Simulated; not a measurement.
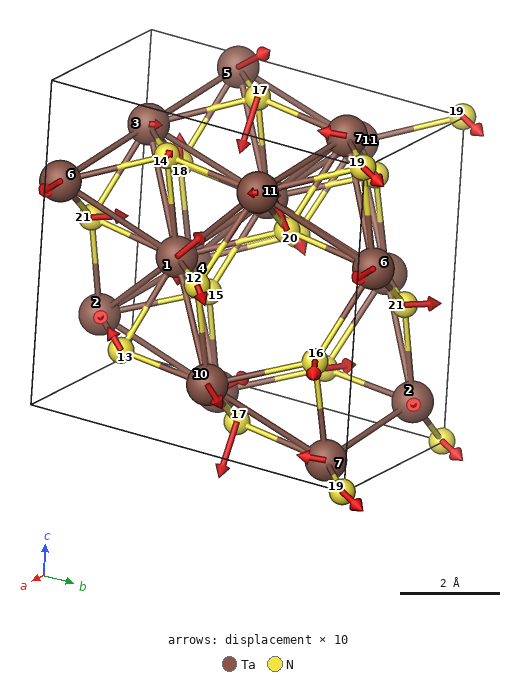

A relaxation of crystalline Ta₁₁N₁₂ (a generated structure, set up in P1) (coarse preliminary run). The starting structure is drawn; red arrows show the displacements (the part carried along by the change of the cell is left out), 10 times their true length.

A ball-and-stick model of the cell of the calculation, seen slightly off an axis.

Case: 1 of 12 Ta atoms taken out at random.

Method: DFT PBE, scalar-relativistic, plane waves, PAW. Set-up: plane-wave cutoff 420 eV; k-point mesh 2 × 2 × 2; occupations gaussian; smearing width 0.1 eV; mesh shifted by (0.5, 0.5, 0.5); no spin polarisation; cell and atoms relaxed; force threshold 0.04 eV/Å; at most 50 steps.

What did the optimiser do to the structure, and how much energy did it gain?

Over 3 accepted moves (4 points after the start) the energy falls by 61.2 meV per atom. The largest force component goes from 2.9 to 0.02 eV/Å. The pressure goes from −6.09 to −0.05 GPa. The SCF was repeated once at an unchanged geometry on a basis and grid sized afresh for the cell, which shifted the energy by 0.5 meV per atom at most. The atom that moves furthest relative to the cell is an N atom (0.12 Å roughly along [0 −1 −3]). By element the largest moves are N 0.12 Å, Ta 0.12 Å. The drawn cell changes as follows: a 6.574 → 6.554 Å (−0.3 %), b 6.574 → 6.553 Å (−0.3 %), c 6.574 → 6.552 Å (−0.3 %), α 102.0° → 102.5°, β 102.0° → 102.5°, γ 102.0° → 102.5°; the volume changes by −1.6 %. Among the contacts that change: Ta–Ta 2.893 → 3.054 Å, Ta–Ta 2.996 → 2.859 Å, Ta–Ta 2.975 → 2.860 Å, N–Ta 2.268 → 2.164 Å. Among the angles between lasting bonds that change: Ta–N–Ta 79.8° → 84.8°, Ta–N–Ta 83.6° → 78.7°, Ta–N–Ta 135.6° → 131.2°. The space group (tolerance 0.01 Å) goes from P1 (No. 1) to R32 (No. 155).

Limits of the set-up: the k-point mesh may be coarse for a cell with partly filled bands.

Timing: the PBE cell relaxation behind this (23 atoms in its input) took 10 s on 4 threads of AMD EPYC 9R45 (Zen 5), with a peak memory of 0.94 GiB. The command was `dft run input.yaml --threads 4 --pin off --max-ram 9216MiB --backend cpu --events-out ev --progress --plain --runs-dir out`. The host was shared with other jobs. The program was a development build.
